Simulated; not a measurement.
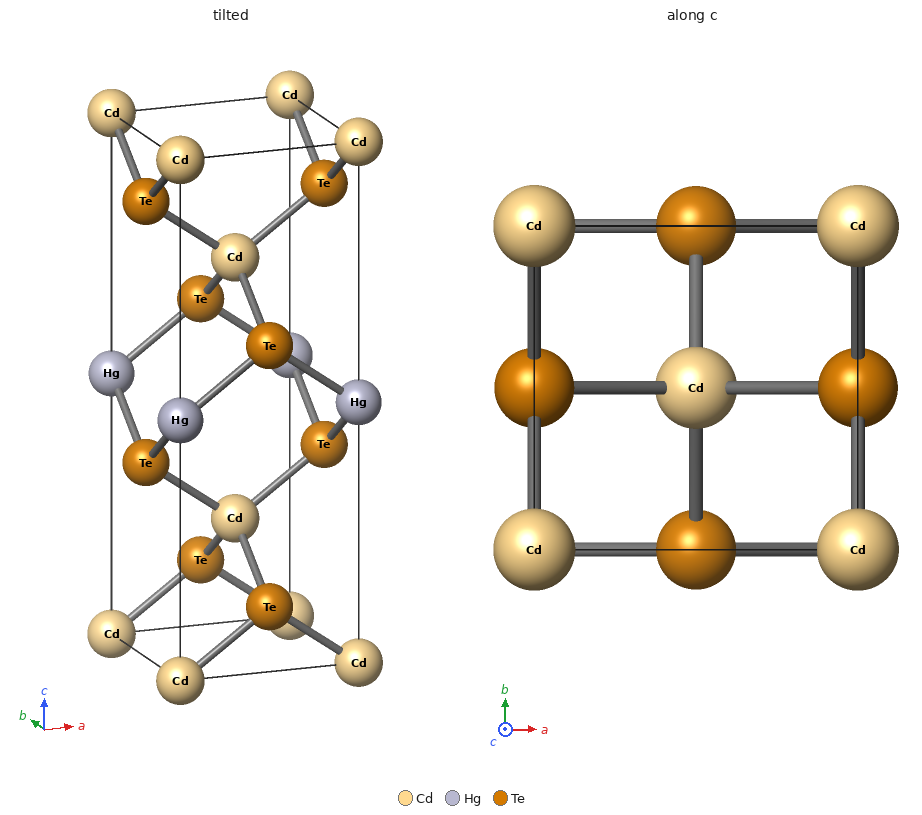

Structure drawing (ball-and-stick), viewed slightly off an axis and along the c axis. The box is the conventional unit cell; atoms on or close to its faces, edges and corners are drawn wherever they repeat. Cell: a = 4.69 Å, b = 4.69 Å, c = 13.24 Å, α = 90.00°, β = 90.00°, γ = 90.00°.

The initial geometry was a structure type filled with these elements by a generator (whether the compound takes this form wasn't checked). Earlier steps of the study, as a rule a relaxation of our own, may have changed the cell and positions, so they can lie some per cent off the listed ones. A calculation with the program used it as input.

**Notes on the structure:**

The material is Cd₃HgTe₄. It is primitive tetragonal, space group P-4m2 (No. 115). It has 8 atoms to the cell (3 Cd, 1 Hg, 4 Te). About every Cd there are four Te in a tetrahedral arrangement at about 2.9 Å. The neighbours of Hg are four Te in a tetrahedral arrangement at about 2.9 Å. Te takes two kinds of site: 2g with four Cd in a tetrahedral arrangement at about 2.9 Å; 2g with two Cd and two Hg in a tetrahedral arrangement (about 2.9 Å to Cd, 2.9 Å to Hg). The bonds build a three-dimensional framework.

All computed values are from the program, DFT PBE, scalar-relativistic, plane waves, PAW. Settings: a 420 eV plane-wave basis, an 8×8×4 grid in reciprocal space, Gaussian smearing of 0.01 eV, no spin polarisation.

**Metal or not?**

A semiconductor at this level, with a gap of 0.18 eV, direct.

**State the Bader charges by element.**

Cd +0.52 e; Hg +0.15 e; Te -0.52 to -0.33 e.

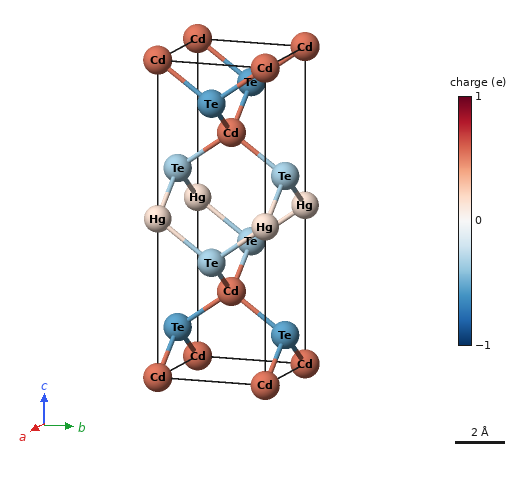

The atoms coloured by those charges. The run's cell of 8 atoms is drawn.

**Is this an equilibrium geometry for the method given?**

Yes. All forces vanish to within 0.01 eV/Å. The pressure is 0.0 GPa, close to zero.

Timing: the PBE single point behind this (8 atoms in its input) took 13 min (wall time) on one thread of Intel Xeon at 2.5 GHz (Skylake/Cascade Lake), with a peak memory of 2 GiB. Launch command: `dft run input.yaml --threads 1 --pin off --max-ram 2560MiB --backend cpu --events-out ev --progress --plain --runs-dir out`. The host was shared, and the program was a development build.
